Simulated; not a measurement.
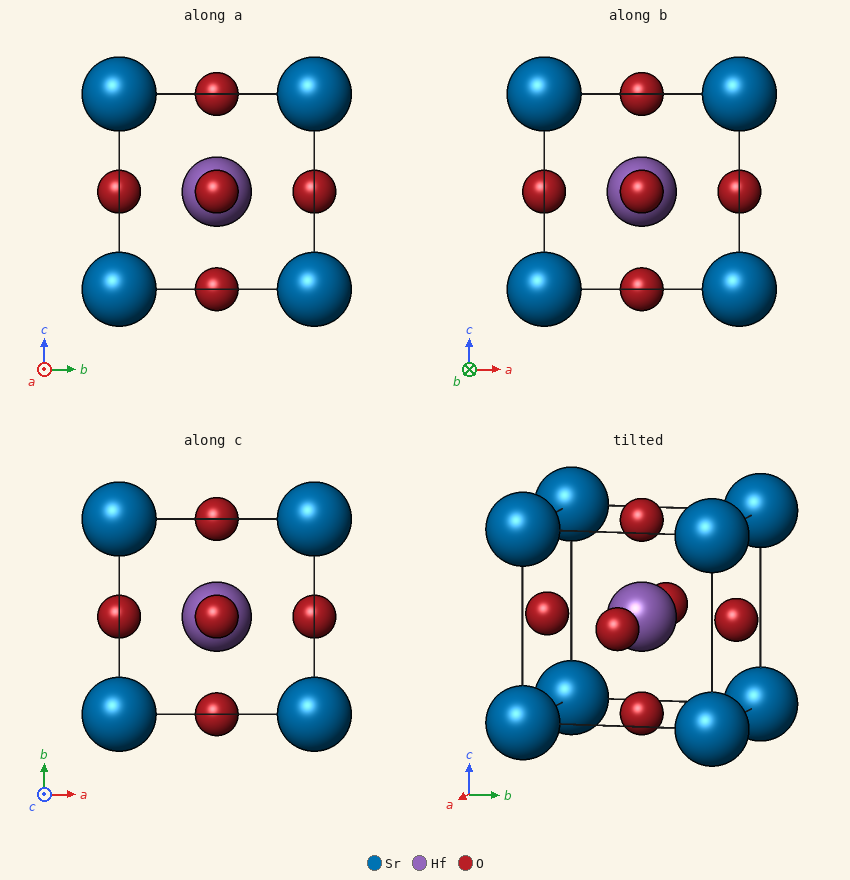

View along the a axis, along the b axis, along the c axis and slightly off an axis, drawn as a spheres-only model. Atoms at the boundary of the conventional unit cell (the box) are drawn once for each face, edge or corner they touch.

Lattice parameters: a = 4.1181 Å, b = 4.1181 Å, c = 4.1181 Å, α = 90.000°, β = 90.000°, γ = 90.000°.

### Reconstruct the structure as a CIF with its space group and independent sites.

```cif
data_structure
_symmetry_space_group_name_H-M 'P m -3 m'
_symmetry_Int_Tables_number 221
_cell_length_a 4.1181
_cell_length_b 4.1181
_cell_length_c 4.1181
_cell_angle_alpha 90.000
_cell_angle_beta 90.000
_cell_angle_gamma 90.000
_cell_volume 69.84
loop_
_atom_site_label
_atom_site_type_symbol
_atom_site_symmetry_multiplicity
_atom_site_Wyckoff_symbol
_atom_site_fract_x
_atom_site_fract_y
_atom_site_fract_z
_atom_site_occupancy
Sr1 Sr 1 a 0.0000 0.0000 0.0000 1
Hf1 Hf 1 b 0.5000 0.5000 0.5000 1
O1 O 3 c 0.5000 0.5000 0.0000 1
```

The model was built from a structure type filled with these elements by a generator (whether the compound takes this form wasn't checked). Earlier steps of the study may have refined or changed the cell and positions. It was run through an electronic-structure code as a DFT input.

Cost: the PBE single point behind this (5 atoms in its input) took 2 s of wall time on 2 threads (processor not recorded). The program was a development build.
